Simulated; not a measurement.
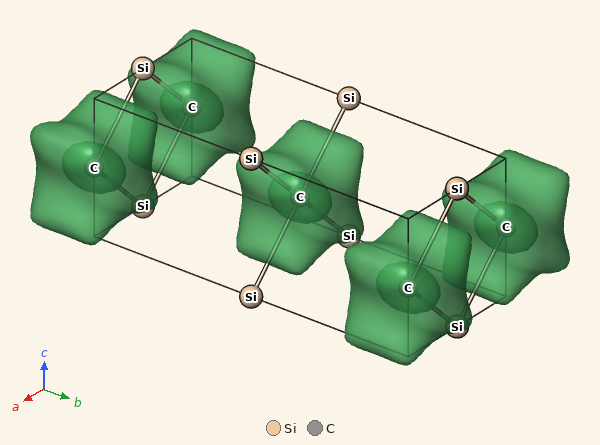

SiC. Isosurface of the electron localisation function at 0.65 (green), seen at an oblique angle. Core shells and regions of very low density are left out. Sticks mark near contacts.

Space group Cmmm; a structure generated by program, which may or may not match a known phase.

Computed with DFT PBE, scalar-relativistic, plane waves, PAW.

Core electrons are frozen (PAW), and the valence fields are smoothed inside the atomic spheres.

> Where are the electrons localised?

The ELF exceeds this value in two regions on C in which the atom's valence shell and bonds are merged, counted in one cell of 4 atoms. Any copies at cell faces, edges or corners count once.

Values along some short contacts:
Si–C (1.92 Å): the ELF peaks at about 0.90 between the atoms.

> Metal or insulator at this level of theory?

It is metallic or semimetallic at this level of theory: no gap opens.

Run time: a run of the PBE cell relaxation behind this (2 atoms in its input) took 2.6 min (wall time) on one thread of Arm Neoverse V2, with a peak memory of 0.67 GiB. The host was shared with other jobs. The program was a development build.
